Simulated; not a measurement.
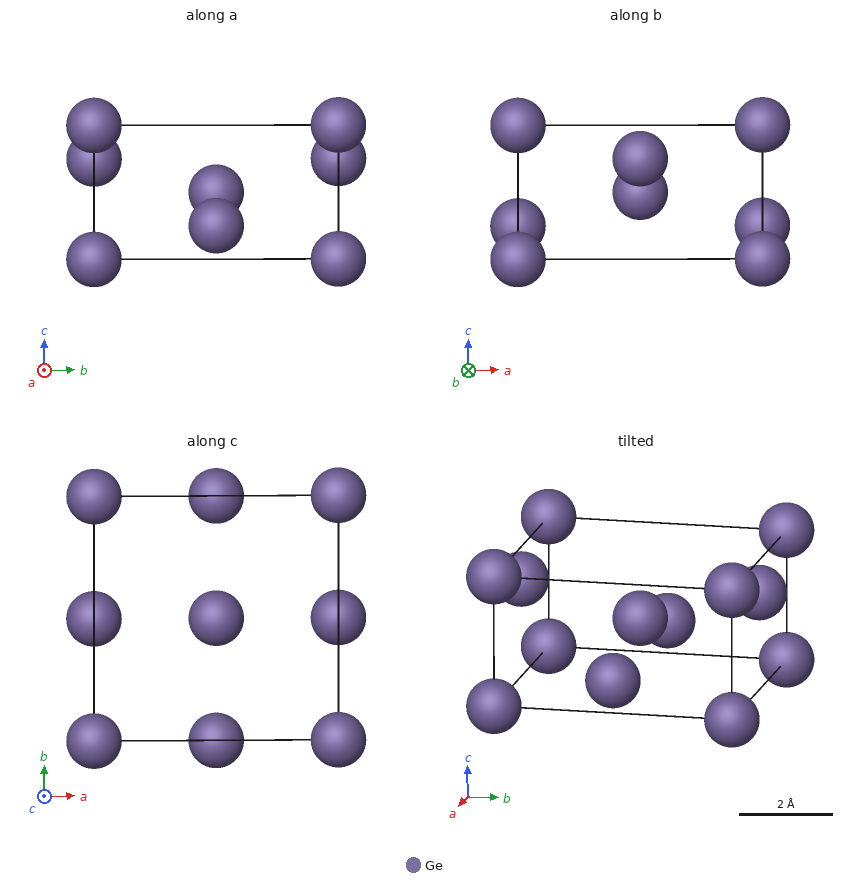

Spheres-only drawing of the structure, looking along the a axis, along the b axis, along the c axis and slightly off an axis. The edges of the drawn cell (a repeat of the simulation cell) are marked.

Lattice parameters: a = 5.314 Å, b = 5.314 Å, c = 2.912 Å, α = 89.86°, β = 89.86°, γ = 89.68°. Put a along x and b in the xy plane.

Question: Reconstruct the structure as a POSCAR file.

Answer:
```
Ge
1.0
     5.314    0.000    0.000
     0.030    5.314    0.000
     0.007    0.007    2.912
Ge
4
Direct
  0.0000 0.9999 0.0001
  0.4999 0.0000 0.7501
  0.5000 0.4999 0.5001
  0.9999 0.5000 0.2501
```

The structure comes from a structure type filled with this element by a generator (whether the element takes this form wasn't checked). Earlier steps of the study may have refined or changed the cell and positions. An electronic-structure calculation with the program was run on it.

At this level of theory the cell isn't at rest (stretched, at -7 GPa), so its distances can differ from those at equilibrium, the more so the softer the solid.

Time and hardware: the PBEsol equation of state behind this (2 atoms in its input) took 34 s (wall time) on 2 threads (processor not recorded). The program was a development build.
